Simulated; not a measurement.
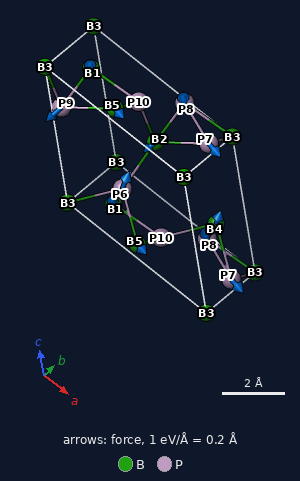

Starting geometry of solid BP (a generated structure, set up in I-42m) (coarse preliminary run) with the computed forces as blue arrows. The picture is a ball-and-stick view of the cell of the calculation, seen slightly off an axis.

Method: DFT PBE, scalar-relativistic, plane waves, PAW. (plane-wave cutoff 420 eV; k-point mesh 4 × 4 × 4; occupations gaussian; smearing width 0.1 eV; no spin polarisation; cell and atoms relaxed; force threshold 0.04 eV/Å; at most 70 steps)

Q: Is this structure relaxed? If not, where do the atoms go?

A: It isn't relaxed: the largest force vector, on P atoms, is 3.65 eV/Å. The atoms end up moving mostly along the starting forces (cosine between the two patterns 0.93). The energy falls by 125 meV per atom in 3 accepted moves (4 points after the start). Largest force component: 2.5 eV/Å at the start, 0.024 eV/Å at the end. The pressure goes from 16.83 to 0.20 GPa. The SCF was repeated once at an unchanged geometry on a basis and grid sized afresh for the cell, which shifted the energy by 1.4 meV per atom at most. The largest moves relative to the cell, 0.065 Å, are those of P6, P7, P8 and P9. P9 goes roughly along [−2 −2 −3]. Largest moves by element: P 0.065 Å, B 0.022 Å. The volume changes by +9.9 %, with a = b = c 5.807 → 6.007 Å (+3.4 %), α 117.6° → 118.2°, β 117.6° → 118.2°, γ 94.2° → 93.2°. Some distances before and after: P6–P9 2.295 → 2.469 Å, B1–P6 1.877 → 2.001 Å, B1–P10 1.892 → 1.966 Å, B1–P7 1.960 → 1.934 Å. Among the angles between lasting bonds that change: P6–B3–P9 74.7° → 77.4°. The space group stays I-42m (No. 121). The run took 33 s on 1 thread of Arm Neoverse V1, on a shared host, peak memory 0.37 GiB.
